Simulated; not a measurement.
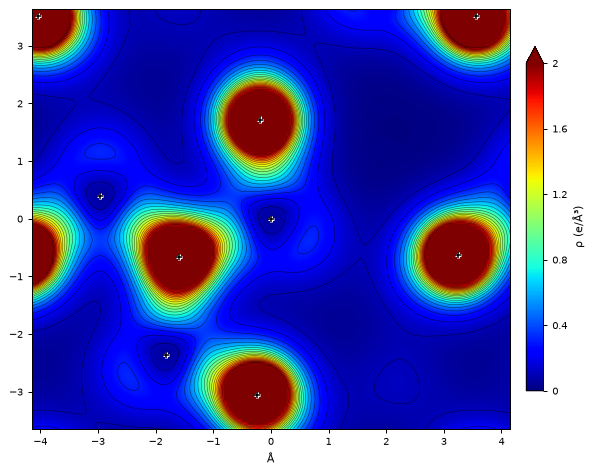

The valence charge density (pseudo) on a plane through atoms (crosses mark nuclei in the plane).

Computed with DFT, PBE, plane-wave PAW, default files, scalar-relativistic.

Candidates:
A. Si3N4, a = 7.59 Å, b = 7.59 Å, c = 2.87 Å, α = 90.00°, β = 90.00°, γ = 120.00°. Space group P6₃/m; computed pressure about 9 GPa in this cell.
B. SiO2, a = 4.91 Å, b = 4.91 Å, c = 6.83 Å, α = 90.00°, β = 90.00°, γ = 90.00°. Space group P4₁2₁2; computed pressure about 2 GPa in this cell.
C. Ta3N5, a = 3.89 Å, b = 10.21 Å, c = 10.37 Å, α = 90.00°, β = 90.00°, γ = 90.00°. Space group Cmcm; computed pressure about 3 GPa in this cell.

### Which system is this?

Candidate A: Si3N4 on the (001) plane of the conventional cell, which holds Si and N. Si–N (1.73 Å): ρ is about 1.1 e/Å³ halfway.

Timing: 3 timed runs behind this (inputs of 12 to 16 atoms) took 16 to 51 s of wall time each, on 4 threads of Arm Neoverse V1 or Arm Neoverse V2. The hosts were shared, and the program was a development build.
